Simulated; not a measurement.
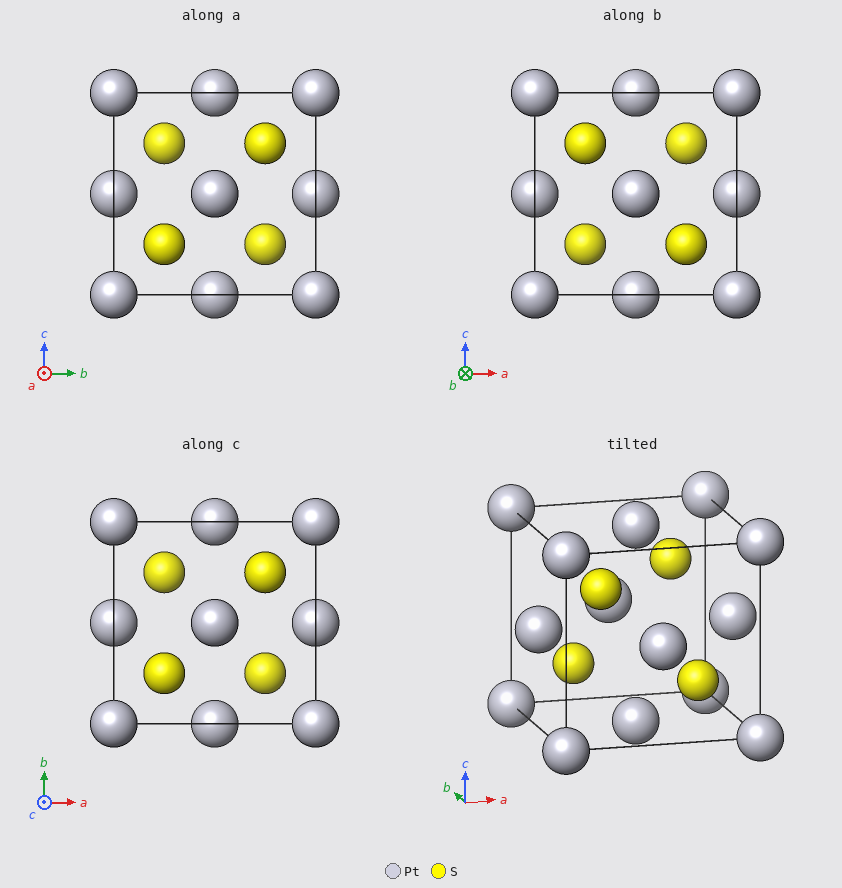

Structure drawing (spheres-only), viewed along the a axis, along the b axis, along the c axis and slightly off an axis. Thin lines show the conventional unit cell, with boundary atoms drawn in all their periodic places.

Lattice parameters: a = 5.4521 Å, b = 5.4521 Å, c = 5.4521 Å, α = 90.000°, β = 90.000°, γ = 90.000°.

Give the atomic positions as a CIF with its space group and independent sites.

Answer.
```cif
data_structure
_symmetry_space_group_name_H-M 'F -4 3 m'
_symmetry_Int_Tables_number 216
_cell_length_a 5.4521
_cell_length_b 5.4521
_cell_length_c 5.4521
_cell_angle_alpha 90.000
_cell_angle_beta 90.000
_cell_angle_gamma 90.000
_cell_volume 162.07
loop_
_atom_site_label
_atom_site_type_symbol
_atom_site_symmetry_multiplicity
_atom_site_Wyckoff_symbol
_atom_site_fract_x
_atom_site_fract_y
_atom_site_fract_z
_atom_site_occupancy
Pt1 Pt 4 a 0.0000 0.0000 0.0000 1
S1 S 4 d 0.2500 0.2500 0.7500 1
```

The structure was taken from a structure type filled with these elements by a generator (whether the compound takes this form wasn't checked). The cell was then strained or its atoms displaced on purpose. A calculation with the program used it as input.

The PBE single point behind this (2 atoms in its input) took 3.9 s on 2 threads of Arm Neoverse V2, with a peak memory of 0.35 GiB. The command was `dft run input.yaml --threads 2 --pin off --max-ram 2662MiB --backend cpu --events-out ev --progress --plain --runs-dir out`. The host was shared, and the program was a development build.
